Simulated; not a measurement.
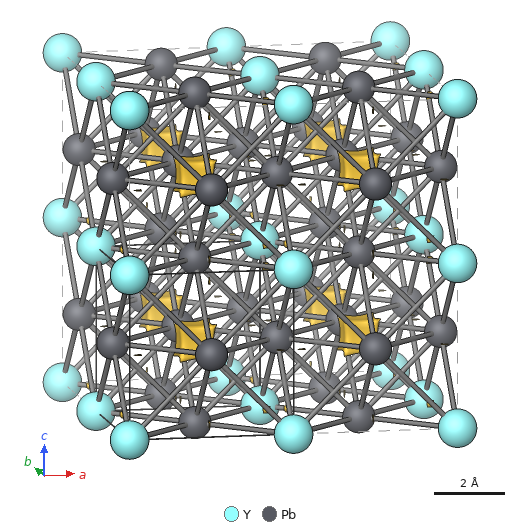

The yellow surface encloses the points that the centre of a probe sphere of radius 0.50 Å can occupy in YPb3 (Pm-3m, No. 221), computed on a grid of about 0.13 Å (2×2×2 cells shown, view slightly off an axis; pale faces close the region where the box cuts it).

Atoms are hard spheres with covalent radii (Cordero): Y 1.90 Å, Pb 1.46 Å.

Source of the atomic positions: the input geometry of an electronic-structure calculation (not necessarily at equilibrium).

```
CELL_PARAMETERS angstrom
4.83902 0.00000 0.00000
0.00000 4.83902 0.00000
0.00000 0.00000 4.83902
ATOMIC_POSITIONS crystal
Y 0.00000 0.00000 0.00000
Pb 0.00000 0.50000 0.50000
Pb 0.50000 0.50000 0.00000
Pb 0.50000 0.00000 0.50000
```

### Is the space open to the probe made of pockets or channels?

They are isolated pockets that do not connect across cells.

### What share of the cell can the probe's centre reach?

About 1.2 % of the volume (1.4 Å³ of 113.3 Å³).

### Give the largest included and the largest free sphere.

The largest sphere that fits anywhere has a diameter of 1.92 Å; the largest that can travel through the crystal, about 0.8 Å.

### How does the connectivity change as the probe shrinks?

Below a radius of about 0.38 Å the space forms a three-dimensional network. These are grid estimates, good to about 0.05 Å.

Cost: the PBEsol single point behind this (4 atoms in its input) needed 2.6 s (wall time) on 4 threads (processor not recorded). The program was a development build.
